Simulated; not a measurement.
## Run report: Al$_{30}$Cu, nudged elastic band (part 3 of 3)

The same run, continued: Al$_{30}$Cu (defect cell, 31 atoms in the cell); DFT PBE, scalar-relativistic, plane waves, PAW, PAW set soft_1, no spin polarisation; cutoff 420 eV, 3×3×3 k-mesh, Gaussian smearing of 0.1 eV. It belongs to a series of runs on one base structure; here: band between the two ends.

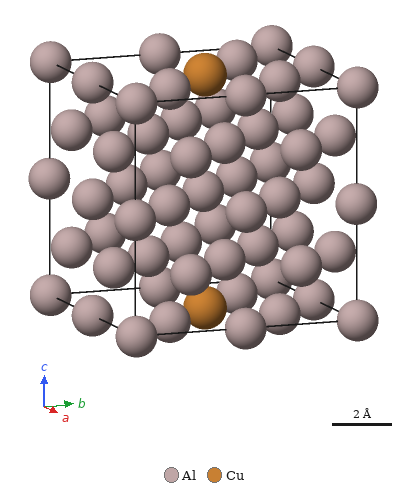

The starting structure (spheres-only view of the cell of the calculation, seen slightly off an axis). An atom can appear more than once, as a periodic image.

Output, continued:
```
--- NEB band (9 images, 4 band iterations, 421 SCF iterations) ---
  forward barrier  = 0.444161 eV
  backward barrier = 0.444552 eV
  lagrangian_above_aufbau_ev (what the smearing adds, to first order; not taken off the barriers): saddle image -0.019454 eV, end points -0.027757 and -0.027787 eV
  climbing image's point = a first-order saddle point (lowest curvatures found: -0.80 and 0.16 eV/Å²)
  energies are F+E_penalty+E_count in eV, relative to image 0
  image     s (Å)  Δ vs image 0  max|band force component| (eV/Å)
      0    0.0000      0.000000                                 —
      1    0.3900      0.070233                          8.424e-3
      2    0.7799      0.229257                          1.364e-2
      3    1.1698      0.383280                          1.611e-2
  *   4    1.5596      0.444161                          1.255e-2
      5    1.9440      0.385359                          1.582e-2
      6    2.3283      0.234808                          1.285e-2
      7    2.7127      0.076268                          7.579e-3
      8    3.0971     -0.000391                                 —
  saddle-point geometry (image 4):
  cell:  # Å, volume = 531.4410 Å³
    - [8.1, 0.0, 0.0]
    - [0.0, 8.1, 0.0]
    - [0.0, 0.0, 8.1]
  atoms:
    - { symbol: Al, position: [0.48948922239875736, 0.012882284811094822, -0.0008342407001591528] }
    - { symbol: Al, position: [0.7374211649480868, 0.2608039215979597, -0.000833669769830484] }
    - { symbol: Al, position: [0.7494882414238783, 0.0008063898901202621, 0.24788405680632805] }
    - { symbol: Al, position: [0.001379313058952793, 0.003400225866399293, -0.0008030540522338066] }
    - { symbol: Cu, position: [0.3896898478627938, 0.360730373267003, -0.001055608907471982] }
    - { symbol: Al, position: [0.7468910587151161, 0.7489245691622289, -0.0008110417256970068] }
    - { symbol: Al, position: [0.24545434469867164, 0.002405687018821571, 0.24976858557457565] }
    - { symbol: Al, position: [0.5005786133698286, 0.24971272213059742, 0.2616183331740352] }
    - { symbol: Al, position: [0.7478858899921644, 0.5048376315749333, 0.24977048879455496] }
    - { symbol: Al, position: [0.4993026176100087, -0.005265626835424914, 0.4992222562292528] }
    - { symbol: Al, position: [0.7555589066334978, 0.25099429714939414, 0.49922100569995914] }
    - { symbol: Al, position: [0.7494633627954044, 0.0008347196400797766, 0.750546152509022] }
    - { symbol: Al, position: [0.0046308031402715584, 0.49464881735642513, -0.0008837088454643591] }
    - { symbol: Al, position: [0.2556638226325808, 0.7456408632135357, -0.0008850994685700336] }
    - { symbol: Al, position: [0.00018854313323773126, 0.24834060511243333, 0.24677272523200902] }
    - { symbol: Al, position: [0.2527018160934245, 0.4975836964895204, 0.2483401624435743] }
    - { symbol: Al, position: [0.5019512261897028, 0.7501076615346778, 0.24677551882872217] }
    - { symbol: Al, position: [-0.002885174828045546, -0.0008138876229837526, 0.49917710181326197] }
    - { symbol: Al, position: [0.24424795867294785, 0.24848035547584493, 0.49910983081080434] }
    - { symbol: Al, position: [0.5018081299875471, 0.506044834930814, 0.4991075046071671] }
    - { symbol: Al, position: [0.7511196700179882, 0.7531923880732893, 0.4991773310456102] }
    - { symbol: Al, position: [0.24541865694530401, 0.0024402978460845003, 0.7485312032397572] }
    - { symbol: Al, position: [0.5005610544555322, 0.2497458092230663, 0.7366185747002258] }
    - { symbol: Al, position: [0.7478570193583919, 0.5048791185342882, 0.7485267706161439] }
    - { symbol: Al, position: [0.00015759327730100557, 0.750139145538285, 0.24959779413543787] }
    - { symbol: Al, position: [-0.0015989041048988927, 0.5010182649455597, 0.499124541186456] }
    - { symbol: Al, position: [0.24927259627551357, 0.751882904591553, 0.49912226957143074] }
    - { symbol: Al, position: [0.00019778651378781875, 0.24835037408307156, 0.7515918487984434] }
    - { symbol: Al, position: [0.252656513241828, 0.49763595714656694, 0.7498744207510943] }
    - { symbol: Al, position: [0.5019452891721075, 0.7501003302068431, 0.7515834205823144] }
    - { symbol: Al, position: [0.00011881631831930574, 0.7501822930479201, 0.7487214813192482] }
```

The last band as extended XYZ (Å, eV, eV/Å):
```
31
Lattice="8.1000 0.0000 0.0000 0.0000 8.1000 0.0000 0.0000 0.0000 8.1000" Properties=species:S:1:pos:R:3:forces:R:3 image=0 energy=-22749.96547
Al    4.0238    0.0136   -0.0133   -0.0044   0.0131  -0.0016
Al    6.0509    2.0586   -0.0147    0.0123   0.0018   0.0040
Al    6.0666    0.0005    2.0170    0.0019  -0.0008   0.0145
Al    0.0205    0.0313   -0.0137   -0.0013  -0.0005  -0.0043
Cu    4.0964    4.1037   -0.0068   -0.0028   0.0017  -0.0053
Al    6.0645    6.0764   -0.0147    0.0031   0.0036   0.0069
Al    2.0216    0.0279    1.9956   -0.0109   0.0004  -0.0090
Al    4.0072    2.0671    1.9109   -0.0075   0.0028   0.0104
Al    6.0486    4.0682    2.0110   -0.0202   0.0100   0.0031
Al    4.0572    0.0072    4.0366    0.0068  -0.0113   0.0012
Al    6.0553    2.0371    4.0365   -0.0014  -0.0047   0.0012
Al    6.0691   -0.0016    6.0529   -0.0041   0.0080  -0.0092
Al    0.0017    4.0369   -0.0155    0.0210  -0.0067   0.0038
Al    2.0459    6.0646   -0.0166    0.0057   0.0032   0.0128
Al    0.0143    2.0325    1.9941    0.0074  -0.0058  -0.0057
Al    2.0563    4.0192    1.9106   -0.0055  -0.0088   0.0039
Al    4.0545    6.0578    2.0109    0.0136  -0.0119   0.0004
Al   -0.0142   -0.0018    4.0329   -0.0054   0.0011   0.0040
Al    2.0239    2.0350    4.0358    0.0065   0.0094   0.0028
Al    4.0449    4.0581    4.0390    0.0109   0.0053  -0.0043
Al    6.0673    6.0789    4.0367   -0.0073  -0.0049  -0.0065
Al    2.0206    0.0252    6.0751   -0.0105   0.0070   0.0073
Al    4.0071    2.0633    6.1643   -0.0162   0.0142  -0.0161
Al    6.0453    4.0669    6.0655   -0.0093   0.0062  -0.0135
Al   -0.0110    6.0796    2.0182    0.0005   0.0004   0.0060
Al   -0.0031    4.0680    4.0359   -0.0128   0.0023   0.0023
Al    2.0220    6.0683    4.0365    0.0088  -0.0027  -0.0028
Al    0.0159    2.0306    6.0754    0.0035  -0.0035   0.0083
Al    2.0554    4.0202    6.1641    0.0050  -0.0236  -0.0134
Al    4.0562    6.0562    6.0642    0.0077  -0.0052  -0.0053
Al   -0.0131    6.0793    6.0490    0.0049   0.0000   0.0042
31
Lattice="8.1000 0.0000 0.0000 0.0000 8.1000 0.0000 0.0000 0.0000 8.1000" Properties=species:S:1:pos:R:3:forces:R:3 image=1 energy=-22749.89523
Al    4.0129    0.0180   -0.0119    0.0101  -0.0292   0.0003
Al    6.0163    2.0734   -0.0119    0.0157  -0.0240  -0.0002
Al    6.0757    0.0090    2.0214   -0.0086  -0.0105   0.0056
Al    0.0215    0.0303   -0.0117   -0.0072  -0.0075  -0.0002
Cu    3.8751    3.8114   -0.0160    0.1809   0.2487   0.0052
Al    6.0644    6.0818   -0.0115   -0.0055  -0.0096  -0.0004
Al    2.0153    0.0231    1.9973    0.0025  -0.0057  -0.0070
Al    4.0084    2.0364    1.9752   -0.0174   0.0081  -0.0536
Al    6.0368    4.0816    2.0035   -0.0101  -0.0141  -0.0028
Al    4.0581   -0.0198    4.0379   -0.0028   0.0075   0.0005
Al    6.0668    2.0471    4.0384   -0.0222  -0.0093  -0.0004
Al    6.0748    0.0084    6.0558   -0.0075  -0.0100  -0.0067
Al   -0.0031    4.0405   -0.0120   -0.0108  -0.0015   0.0003
Al    2.0677    6.0291   -0.0120   -0.0185   0.0051  -0.0001
Al    0.0073    2.0356    1.9894   -0.0023  -0.0027  -0.0015
Al    2.0422    4.0089    1.9460   -0.0008  -0.0107  -0.0260
Al    4.0665    6.0529    2.0017   -0.0106  -0.0164  -0.0001
Al   -0.0052    0.0168    4.0386   -0.0055  -0.0101  -0.0003
Al    2.0106    2.0320    4.0376    0.0105   0.0008   0.0003
Al    4.0563    4.0757    4.0373   -0.0125  -0.0194   0.0010
Al    6.0867    6.0981    4.0387   -0.0138  -0.0154  -0.0009
Al    2.0147    0.0224    6.0790    0.0029  -0.0056   0.0067
Al    4.0072    2.0352    6.1000   -0.0163   0.0080   0.0519
Al    6.0355    4.0808    6.0730   -0.0081  -0.0135   0.0020
Al   -0.0015    6.0875    2.0253   -0.0112  -0.0084   0.0011
Al   -0.0191    4.0712    4.0377   -0.0048  -0.0046   0.0007
Al    2.0287    6.0742    4.0380   -0.0041  -0.0143   0.0004
Al    0.0067    2.0352    6.0872   -0.0020  -0.0024   0.0006
Al    2.0405    4.0086    6.1282    0.0004  -0.0104   0.0264
Al    4.0658    6.0518    6.0748   -0.0103  -0.0151  -0.0009
Al   -0.0024    6.0868    6.0517   -0.0100  -0.0076  -0.0021
31
Lattice="8.1000 0.0000 0.0000 0.0000 8.1000 0.0000 0.0000 0.0000 8.1000" Properties=species:S:1:pos:R:3:forces:R:3 image=3 energy=-22749.58219
Al    3.9765    0.0796   -0.0086    0.0058  -0.0265   0.0001
Al    5.9787    2.1055   -0.0084   -0.0009  -0.0158  -0.0007
Al    6.0741    0.0101    2.0103   -0.0051  -0.0034   0.0009
Al    0.0180    0.0292   -0.0083   -0.0033  -0.0061  -0.0002
Cu    3.4088    3.2161   -0.0104    0.1735   0.2349   0.0074
Al    6.0545    6.0757   -0.0082   -0.0024   0.0022  -0.0003
Al    1.9968    0.0180    2.0161    0.0021  -0.0095  -0.0040
Al    4.0368    2.0145    2.0925   -0.0196  -0.0150  -0.0208
Al    6.0500    4.0924    2.0182   -0.0118  -0.0051  -0.0022
Al    4.0502   -0.0442    4.0417   -0.0005  -0.0089  -0.0009
Al    6.1046    2.0404    4.0421   -0.0161  -0.0037  -0.0016
Al    6.0736    0.0100    6.0735   -0.0039  -0.0039  -0.0021
Al    0.0173    4.0195   -0.0089   -0.0186   0.0030   0.0010
Al    2.0793    6.0215   -0.0088   -0.0001  -0.0246   0.0006
Al    0.0006    2.0209    1.9949   -0.0075   0.0008  -0.0034
Al    2.0364    4.0206    2.0035   -0.0126  -0.0170  -0.0047
Al    4.0714    6.0704    2.0015   -0.0024  -0.0115   0.0015
Al   -0.0151    0.0062    4.0416   -0.0004   0.0008  -0.0001
Al    1.9843    2.0173    4.0410    0.0043   0.0005   0.0005
Al    4.0646    4.0950    4.0410   -0.0102  -0.0143   0.0010
Al    6.0923    6.1066    4.0417    0.0006  -0.0022  -0.0004
Al    1.9961    0.0176    6.0666    0.0027  -0.0096   0.0046
Al    4.0357    2.0137    5.9898   -0.0170  -0.0152   0.0177
Al    6.0490    4.0922    6.0649   -0.0107  -0.0052   0.0027
Al    0.0034    6.0818    2.0219   -0.0048  -0.0031  -0.0006
Al   -0.0195    4.0638    4.0412   -0.0133  -0.0030   0.0011
Al    2.0231    6.0867    4.0412   -0.0025  -0.0083   0.0007
Al    0.0003    2.0207    6.0884   -0.0069   0.0010   0.0021
Al    2.0355    4.0207    6.0784   -0.0123  -0.0169   0.0027
Al    4.0710    6.0700    6.0817   -0.0022  -0.0111  -0.0028
Al    0.0027    6.0817    6.0612   -0.0039  -0.0033   0.0000
31
Lattice="8.1000 0.0000 0.0000 0.0000 8.1000 0.0000 0.0000 0.0000 8.1000" Properties=species:S:1:pos:R:3:forces:R:3 image=4 energy=-22749.52131
Al    3.9649    0.1043   -0.0068    0.0038   0.0005  -0.0004
Al    5.9731    2.1125   -0.0068   -0.0006  -0.0038  -0.0004
Al    6.0709    0.0065    2.0079   -0.0015   0.0014  -0.0039
Al    0.0112    0.0275   -0.0065   -0.0032  -0.0004  -0.0004
Cu    3.1565    2.9219   -0.0086   -0.0118   0.0125   0.0089
Al    6.0498    6.0663   -0.0066    0.0003   0.0032  -0.0002
Al    1.9882    0.0195    2.0231    0.0009  -0.0010   0.0007
Al    4.0547    2.0227    2.1191    0.0006  -0.0009   0.0015
Al    6.0579    4.0892    2.0231    0.0009  -0.0006   0.0007
Al    4.0444   -0.0427    4.0437    0.0013  -0.0024  -0.0016
Al    6.1200    2.0331    4.0437    0.0024  -0.0013  -0.0016
Al    6.0707    0.0068    6.0794   -0.0006   0.0006   0.0027
Al    0.0375    4.0067   -0.0072    0.0032   0.0006   0.0011
Al    2.0709    6.0397   -0.0072   -0.0007  -0.0031   0.0011
Al    0.0015    2.0116    1.9989   -0.0008   0.0010  -0.0024
Al    2.0469    4.0304    2.0116    0.0022  -0.0023  -0.0012
Al    4.0658    6.0759    1.9989   -0.0007   0.0007  -0.0023
Al   -0.0234   -0.0066    4.0433   -0.0010  -0.0009  -0.0002
Al    1.9784    2.0127    4.0428    0.0055   0.0055   0.0007
Al    4.0646    4.0990    4.0428   -0.0053  -0.0052   0.0007
Al    6.0841    6.1009    4.0433    0.0007   0.0007  -0.0003
Al    1.9879    0.0198    6.0631    0.0014  -0.0014   0.0000
Al    4.0545    2.0229    5.9666    0.0022  -0.0028  -0.0050
Al    6.0576    4.0895    6.0631    0.0013  -0.0011   0.0000
Al    0.0013    6.0761    2.0217   -0.0002   0.0000  -0.0017
Al   -0.0130    4.0582    4.0429   -0.0021  -0.0006   0.0010
Al    2.0191    6.0903    4.0429    0.0007   0.0023   0.0011
Al    0.0016    2.0116    6.0879   -0.0005   0.0009   0.0009
Al    2.0465    4.0309    6.0740    0.0017  -0.0019  -0.0018
Al    4.0658    6.0758    6.0878   -0.0007   0.0005   0.0009
Al    0.0010    6.0765    6.0646    0.0005  -0.0006   0.0014
31
Lattice="8.1000 0.0000 0.0000 0.0000 8.1000 0.0000 0.0000 0.0000 8.1000" Properties=species:S:1:pos:R:3:forces:R:3 image=5 energy=-22749.58011
Al    3.9730    0.0973   -0.0049    0.0152   0.0011  -0.0007
Al    5.9986    2.0996   -0.0051    0.0257  -0.0057   0.0002
Al    6.0687    0.0018    2.0136    0.0029   0.0046   0.0009
Al    0.0032    0.0216   -0.0047   -0.0023   0.0022  -0.0005
Cu    2.8677    2.6716   -0.0070   -0.2315  -0.1709   0.0079
Al    6.0495    6.0579   -0.0049    0.0061   0.0032   0.0000
Al    1.9862    0.0256    2.0218    0.0058   0.0119  -0.0021
Al    4.0641    2.0387    2.0966    0.0146   0.0191  -0.0201
Al    6.0607    4.0791    2.0196    0.0099  -0.0013  -0.0039
Al    4.0385   -0.0291    4.0456    0.0032   0.0156  -0.0014
Al    6.1229    2.0258    4.0451    0.0091   0.0002  -0.0010
Al    6.0688    0.0024    6.0771    0.0035   0.0034  -0.0021
Al    0.0571    3.9966   -0.0053    0.0244  -0.0001   0.0006
Al    2.0595    6.0582   -0.0054   -0.0031   0.0181   0.0010
Al    0.0081    2.0044    2.0050    0.0116   0.0031   0.0015
Al    2.0580    4.0393    2.0073    0.0164   0.0121  -0.0047
Al    4.0579    6.0752    1.9984   -0.0002   0.0079  -0.0033
Al   -0.0278   -0.0162    4.0452    0.0017  -0.0011  -0.0003
Al    1.9836    2.0112    4.0445    0.0142   0.0098   0.0011
Al    4.0615    4.0916    4.0445   -0.0003  -0.0037   0.0004
Al    6.0729    6.0912    4.0450   -0.0012  -0.0001  -0.0001
Al    1.9864    0.0266    6.0682    0.0058   0.0108   0.0025
Al    4.0649    2.0399    5.9927    0.0150   0.0161   0.0165
Al    6.0610    4.0798    6.0699    0.0101  -0.0019   0.0045
Al   -0.0029    6.0725    2.0252    0.0026   0.0042  -0.0005
Al   -0.0081    4.0529    4.0447    0.0081   0.0024   0.0007
Al    2.0150    6.0952    4.0446    0.0029   0.0135   0.0011
Al    0.0085    2.0048    6.0852    0.0113   0.0027  -0.0028
Al    2.0578    4.0403    6.0814    0.0161   0.0117   0.0027
Al    4.0582    6.0754    6.0917   -0.0005   0.0075   0.0020
Al   -0.0029    6.0732    6.0648    0.0029   0.0035   0.0000
31
Lattice="8.1000 0.0000 0.0000 0.0000 8.1000 0.0000 0.0000 0.0000 8.1000" Properties=species:S:1:pos:R:3:forces:R:3 image=7 energy=-22749.88920
Al    4.0070    0.0579   -0.0015    0.0245  -0.0154  -0.0002
Al    6.0627    2.0606   -0.0016    0.0308  -0.0106   0.0003
Al    6.0720   -0.0033    2.0314    0.0107   0.0085   0.0060
Al   -0.0008    0.0083   -0.0011    0.0094   0.0050  -0.0005
Cu    2.2830    2.2091   -0.0055   -0.2559  -0.1874   0.0050
Al    6.0508    6.0510   -0.0014    0.0079   0.0073   0.0001
Al    1.9991    0.0358    2.0140    0.0148   0.0111  -0.0037
Al    4.0460    2.0639    1.9884   -0.0080   0.0181  -0.0554
Al    6.0584    4.0576    2.0079    0.0061  -0.0022  -0.0073
Al    4.0342    0.0051    4.0488    0.0090   0.0227  -0.0004
Al    6.1018    2.0146    4.0482   -0.0072   0.0030   0.0006
Al    6.0726   -0.0023    6.0665    0.0102   0.0074  -0.0072
Al    0.0535    4.0043   -0.0017   -0.0044   0.0184  -0.0001
Al    2.0412    6.0761   -0.0017    0.0012   0.0113   0.0004
Al    0.0282    2.0057    2.0121    0.0173   0.0112  -0.0005
Al    2.0727    4.0311    1.9580    0.0108   0.0012  -0.0266
Al    4.0458    6.0657    1.9997    0.0029   0.0027  -0.0014
Al   -0.0174   -0.0145    4.0490    0.0153   0.0135  -0.0008
Al    2.0052    2.0162    4.0476    0.0196   0.0124   0.0009
Al    4.0497    4.0628    4.0479   -0.0004  -0.0102   0.0003
Al    6.0644    6.0779    4.0489    0.0096   0.0050  -0.0002
Al    2.0000    0.0373    6.0833    0.0140   0.0089   0.0027
Al    4.0471    2.0653    6.1076   -0.0078   0.0167   0.0536
Al    6.0592    4.0583    6.0890    0.0058  -0.0029   0.0071
Al   -0.0063    6.0738    2.0354    0.0083   0.0115   0.0015
Al    0.0068    4.0440    4.0483    0.0145   0.0040   0.0003
Al    2.0101    6.0920    4.0481    0.0051   0.0057   0.0007
Al    0.0293    2.0065    6.0852    0.0159   0.0106  -0.0007
Al    2.0730    4.0329    6.1368    0.0104   0.0000   0.0273
Al    4.0463    6.0663    6.0974    0.0023   0.0025   0.0007
Al   -0.0055    6.0748    6.0621    0.0073   0.0103  -0.0024
31
Lattice="8.1000 0.0000 0.0000 0.0000 8.1000 0.0000 0.0000 0.0000 8.1000" Properties=species:S:1:pos:R:3:forces:R:3 image=8 energy=-22749.96586
Al    4.0202    0.0264    0.0000    0.0022  -0.0114   0.0000
Al    6.0607    2.0488    0.0000    0.0065  -0.0027   0.0000
Al    6.0814    0.0040    2.0361    0.0004   0.0010  -0.0006
Al    0.0036    0.0036    0.0000    0.0016   0.0016   0.0000
Cu    1.9884    1.9884    0.0000   -0.0127  -0.0127   0.0000
Al    6.0548    6.0548    0.0000    0.0004   0.0004   0.0000
Al    2.0124    0.0272    2.0197    0.0037  -0.0022   0.0043
Al    4.0172    2.0657    1.9344   -0.0009   0.0022  -0.0058
Al    6.0566    4.0526    2.0048    0.0002   0.0007   0.0039
Al    4.0457    0.0137    4.0500   -0.0003   0.0067   0.0000
Al    6.0810    2.0164    4.0500   -0.0023  -0.0019   0.0000
Al    6.0814    0.0040    6.0639    0.0004   0.0010   0.0006
Al    0.0264    4.0202    0.0000   -0.0114   0.0022   0.0000
Al    2.0488    6.0607    0.0000   -0.0027   0.0065   0.0000
Al    0.0272    2.0124    2.0197   -0.0022   0.0037   0.0043
Al    2.0657    4.0172    1.9344    0.0022  -0.0009  -0.0058
Al    4.0526    6.0566    2.0048    0.0007   0.0002   0.0039
Al    0.0029    0.0029    4.0500    0.0013   0.0013   0.0000
Al    2.0208    2.0208    4.0500    0.0013   0.0013   0.0000
Al    4.0486    4.0486    4.0500   -0.0001  -0.0001   0.0000
Al    6.0836    6.0836    4.0500    0.0011   0.0011   0.0000
Al    2.0124    0.0272    6.0803    0.0037  -0.0022  -0.0043
Al    4.0172    2.0657    6.1656   -0.0009   0.0022   0.0058
Al    6.0566    4.0526    6.0952    0.0002   0.0007  -0.0039
Al    0.0040    6.0814    2.0361    0.0010   0.0004  -0.0006
Al    0.0137    4.0457    4.0500    0.0067  -0.0003   0.0000
Al    2.0164    6.0810    4.0500   -0.0019  -0.0023   0.0000
Al    0.0272    2.0124    6.0803   -0.0022   0.0037  -0.0043
Al    2.0657    4.0172    6.1656    0.0022  -0.0009   0.0058
Al    4.0526    6.0566    6.0952    0.0007   0.0002  -0.0039
Al    0.0040    6.0814    6.0639    0.0010   0.0004   0.0006
```

Key numbers:

| quantity | value |
| --- | --- |
| outcome | converged |
| highest image above the start | 0.444 eV |
| highest image above the end | 0.445 eV |
| electrons treated | 109 |
| wall time | 13 min (CPU time 49 min) |
| peak memory | 4.7 GiB |

Hardware used: 4 threads of Arm Neoverse V2. The host was shared, and the program was a development build.
